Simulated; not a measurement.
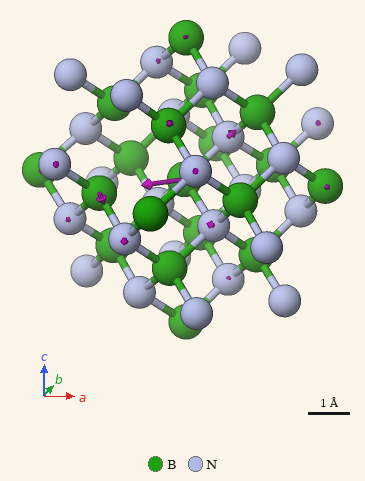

This is a relaxation of a defect cell of composition B₃₂N₃₁ (cell charge −1). The starting structure is drawn; purple arrows show the displacements, 2 times their true length.

Style: ball-and-stick. Shown: the atoms within 4.2 Å of the atom that moves most (axes of the cell of the calculation (origin shifted)), slightly off an axis.

Level of theory: DFT, PBEsol, PAW, plane waves. Set-up: plane-wave cutoff 420 eV; k-point mesh 1 × 1 × 1; mesh shifted by (0.25, 0.25, 0.25); no spin polarisation; atoms relaxed in a fixed cell; force threshold 0.03 eV/Å; at most 80 steps.

### What did the optimiser do to the structure, and how much energy did it gain?

A B atom moves most: 0.65 Å along [−1 −1 0]. Largest moves by element: B 0.65 Å, N 0.15 Å. The cell doesn't change. Some distances before and after: B–B 2.500 → 1.773 Å, B–N 1.542 → 2.249 Å, B–N 1.543 → 1.645 Å, B–N 1.586 → 1.490 Å. New near contacts form, among them: B–B (2.50 → 1.77 Å). Near contacts open, among them: B–N (1.54 → 2.25 Å). Bond angles that change, for instance: B–N–B 109.1° → 125.0°, B–N–B 108.6° → 93.7°, B–N–B 110.4° → 125.0°. Over 12 geometry steps the energy falls by 2.791 eV per cell of the calculation. The largest force component goes from 2.2 to 0.024 eV/Å.

Limits of the set-up: the periodic images lie only 7.2 Å apart, so the values are limited by the cell's size; the cell is charged, on a uniform background, and energies carry no finite-size correction.

Timing: the PBEsol relaxation behind this (63 atoms in its input) took 36 s of wall time on 7 threads of Arm Neoverse V2. Launch command: `dft run in.yaml --threads 7 --pin off --max-ram 13300MiB --runs-dir r --events-out ev --progress --plain`. The host was shared, so the time is rough. The program was a development build.
